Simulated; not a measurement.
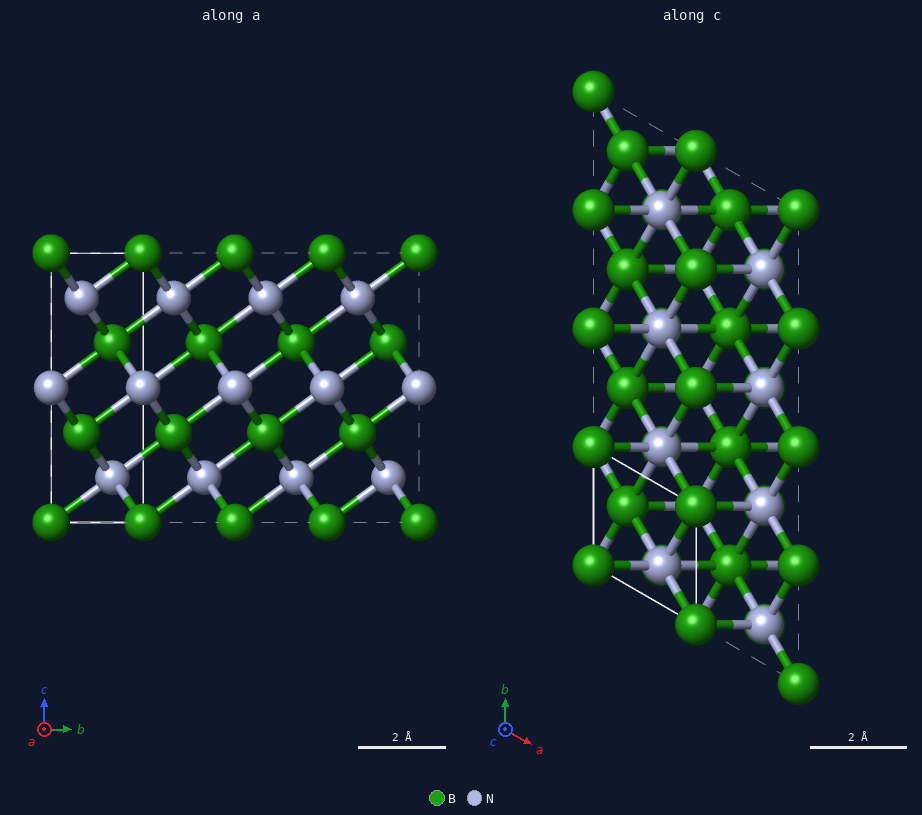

The image is a ball-and-stick drawing of a crystal, viewed along the a axis and along the c axis. The picture spans 2×4×1 cells, one conventional unit cell being drawn with solid lines.

BN, space group R-3m (No. 166), a = 2.47 Å, b = 2.47 Å, c = 6.26 Å, α = 90.00°, β = 90.00°, γ = 120.00°.

Setup: DFT, r2SCAN, plane waves, PAW; plane-wave cutoff 500 eV, k-points about 0.26 Å⁻¹ apart, no spin polarisation.

Does it come out as a metal, or with a gap?

A semiconductor at this level, with a gap of 0.84 eV, indirect; the smallest direct gap is 5.90 eV.

Give the pressure and its sign.

The computed pressure is -12.6 GPa (stretched: it would shrink). The stress isn't hydrostatic: its largest component is 14.9 GPa in size.

It goes back to a structure type filled with these elements by a generator (whether the compound takes this form wasn't checked). The cell was then strained or its atoms displaced on purpose. An electronic-structure calculation with the program was run on it.

At this level of theory the cell isn't at rest (stretched, at -13 GPa), so its distances can differ from those at equilibrium, the more so the softer the solid.

The r2SCAN single point behind this (2 atoms in its input) took 1.3 s of wall time on 4 threads (processor not recorded). The program was a development build.
